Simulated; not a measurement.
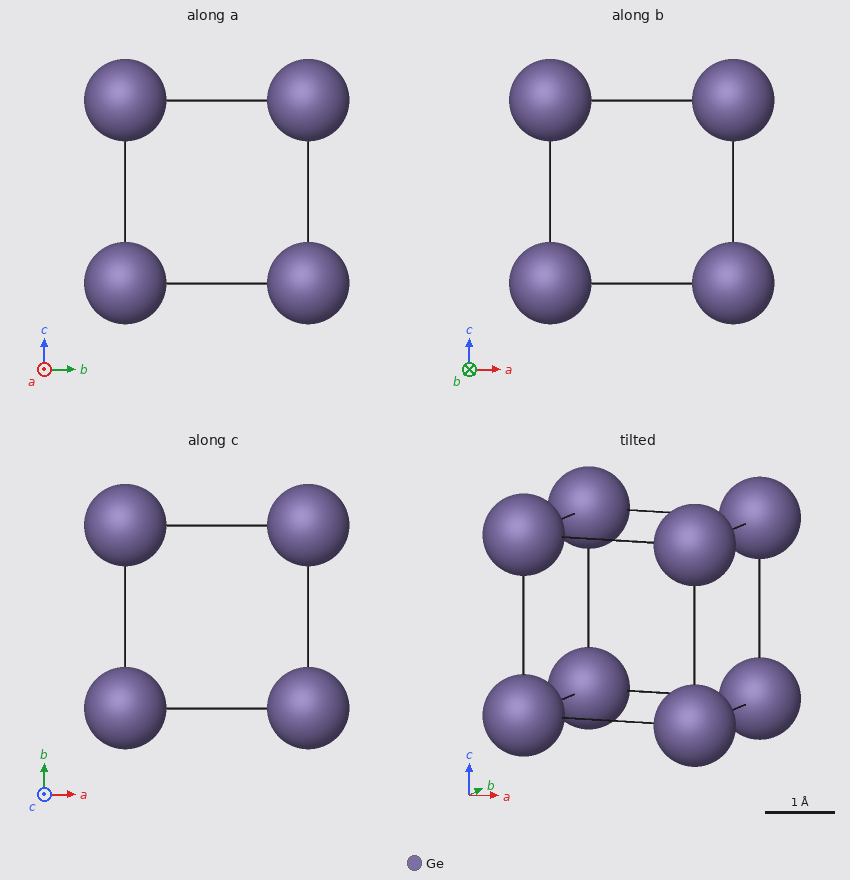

Spheres-only representation of a periodic structure, projected along the a axis, along the b axis, along the c axis and slightly off an axis. Atoms at the boundary of the conventional unit cell (the box) are drawn once for each face, edge or corner they touch.

Lattice parameters: a = 2.680 Å, b = 2.680 Å, c = 2.680 Å, α = 90.00°, β = 90.00°, γ = 90.00°. Put a along x and b in the xy plane.

Express the structure as a POSCAR file.

Answer.
```
Ge
1.0
     2.680    0.000    0.000
     0.000    2.680    0.000
     0.000    0.000    2.680
Ge
1
Direct
  0.0000 0.0000 0.0000
```

The structure comes from a structure type filled with this element by a generator (whether the element takes this form wasn't checked). The geometry is the end of a relaxation with the program, DFT r2SCAN, scalar-relativistic, plane waves, PAW.

Time and hardware: the r2SCAN cell relaxation behind this needed 2.3 min (wall time) on one thread (processor not recorded). The program was a development build.
